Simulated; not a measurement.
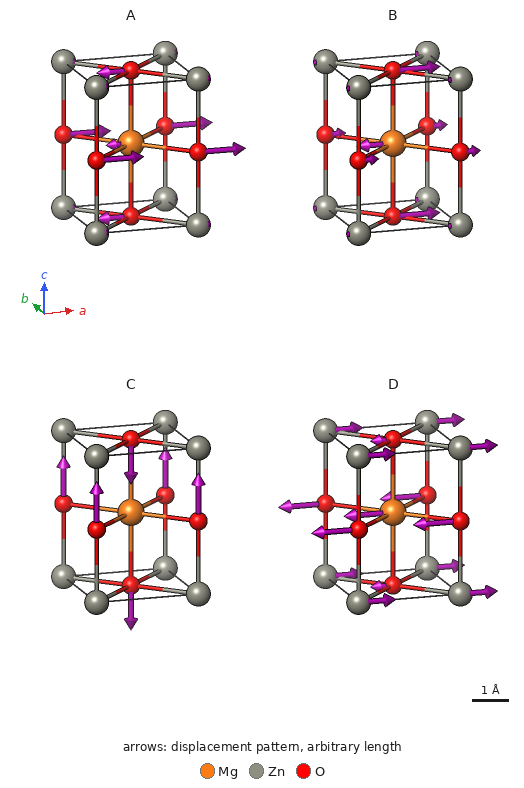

Four optical modes of a crystal of MgZnO2 (a generated structure) at the zone centre, in no order (one member of each degenerate set). The purple arrows give the relative displacements of the atoms. Style: ball-and-stick. Shown: the cell of the calculation, slightly off an axis.

Method: DFT PBE, scalar-relativistic, plane waves, PAW. Settings: plane-wave cutoff 420 eV; k-point mesh 10 × 10 × 6; occupations fixed; no spin polarisation.

Frequencies are those without the non-analytic (LO–TO) term.

Question: Order them from the lowest to the highest frequency (imaginary ones first).

Answer: D (175 cm⁻¹), B (296 cm⁻¹), A (374 cm⁻¹), C (478 cm⁻¹). D, E_u: The O (1b) and Mg and O (1c) sublattices move against the Zn sublattice, along a; the kinetic energy is shared as Zn 44 %, Mg 31 %, O 25 %. B, E_u: The O (1c) and O (1b) sublattices move against the Mg and Zn sublattices, along a; the kinetic energy is shared as O 62 %, Mg 36 %, Zn 2 %. A, E_u: The O (1b) and Zn sublattices move against the O (1c) and Mg sublattices, along a; the kinetic energy is shared as O 87 %, Mg 12 %, Zn 1 %. C, A₂u: The Mg and Zn atoms hardly move; the O (1b) sublattice moves against the O (1c) sublattice, along c; it stretches the shortest O–Zn bonds (2.14 Å).

Timing: the PBE phonon run behind this took 7.6 min (wall time) on one thread of Intel Xeon Platinum 8488C (Sapphire Rapids), with a peak memory of 1 GiB. Command: `dft run input.yaml --threads 1 --pin off --max-ram 3072MiB --backend cpu --events-out ev --progress --plain --runs-dir out`. The host was shared, so the time is rough. The program was a development build.
